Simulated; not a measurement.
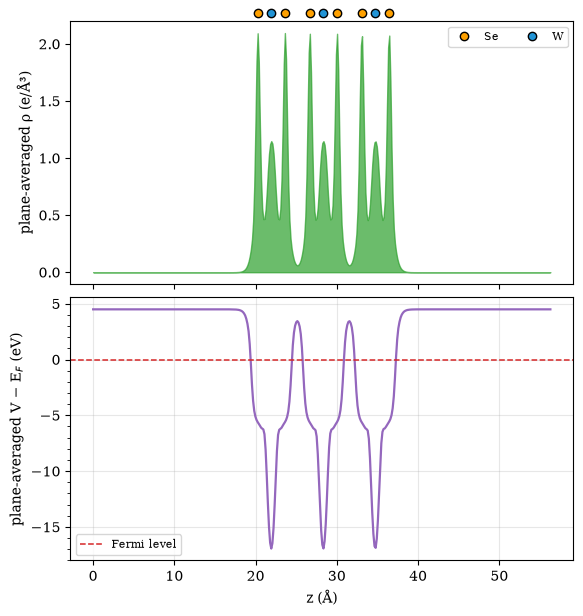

WSe₂. Plane average of the electrostatic potential energy of an electron and of the valence electron density across the slab. Circles mark the heights of the atoms.

Theory: DFT LDA, spin-orbit coupling, plane waves, PAW.

The density is the valence pseudo-density of a PAW calculation; it isn't the true density close to the nuclei.

Q: How far above the Fermi level of the calculation is the vacuum level?

A: 4.5 eV. The slab has a gap, so where the Fermi level lies in it, or at its edge, is a convention, and this isn't a work function in the metallic sense.

Q: What are the slab's thickness and the vacuum gap?

A: The outermost nuclei are 16.2 Å apart, in 9 atomic planes; the rest of the cell's height, 40.3 Å, is vacuum.

The LDA single point with spin-orbit coupling behind this (9 atoms in its input) took 2.1 min (wall time) on 8 threads of AMD EPYC 7R43 (Zen 3), with a peak memory of 9.7 GiB. The host was shared, so the time is rough. The program was a development build.
